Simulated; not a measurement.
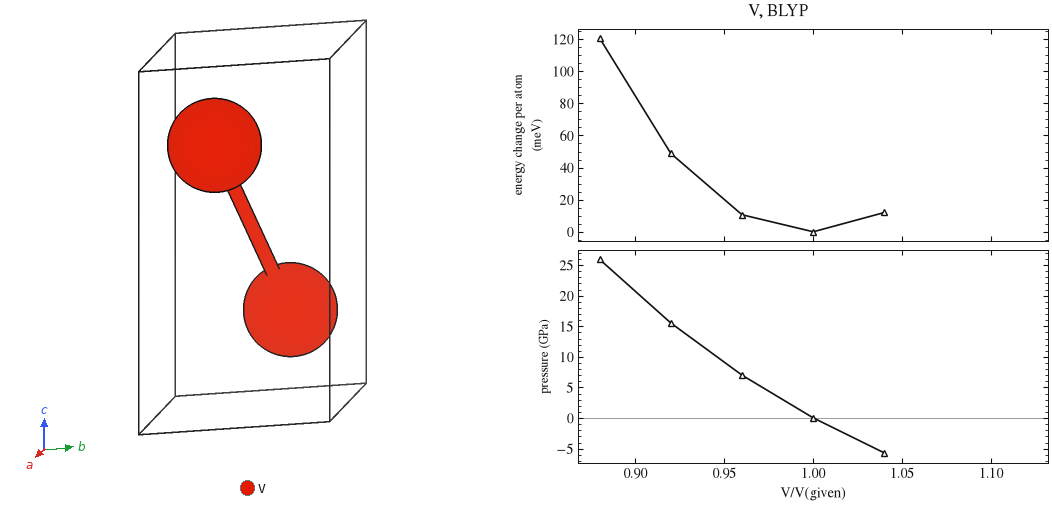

The figure shows the energy change per atom and pressure against V/V(given) for V, space group P6_3/mmc (No. 194). The conventional cell is drawn beside the plot.

Starting cell:
```cif
data_structure
_symmetry_space_group_name_H-M 'P 1'
_symmetry_Int_Tables_number 1
_cell_length_a 2.6244
_cell_length_b 2.6244
_cell_length_c 4.7902
_cell_angle_alpha 90.000
_cell_angle_beta 90.000
_cell_angle_gamma 120.000
_cell_volume 28.57
loop_
_atom_site_label
_atom_site_type_symbol
_atom_site_fract_x
_atom_site_fract_y
_atom_site_fract_z
_atom_site_occupancy
V1 V 0.33333 0.66667 0.25000 1
V2 V 0.66667 0.33333 0.75000 1
```

Computed with an electronic-structure code: plane-wave DFT, scalar-relativistic PAW made under PBE with cores redone for the functional, no dispersion; the given relaxed cell is scaled uniformly, energy at zero smearing counts from the unscaled cell, pressure at the given Fermi-Dirac smearing is positive in compression. Level: BLYP, no spin polarisation.

wave cutoff 420 eV; smearing width 0.1 eV; k mesh 15×15×8.

V(given) is 14.29 Å³/atom.

The points at V/V(given) 1.08 and 1.12 are left out of the plot. What values does the calculation give there?

```
V/V(given)  energy change per atom (meV)  pressure (GPa)
      1.08                            43          -10.38
      1.12                            88          -14.21
```

Run times: 7 timed runs behind this (BLYP equation of state; inputs of 2 atoms) took 2.5 to 3.9 s of wall time each (median 2.9 s), on 2 threads (processor not recorded). The program was a development build.
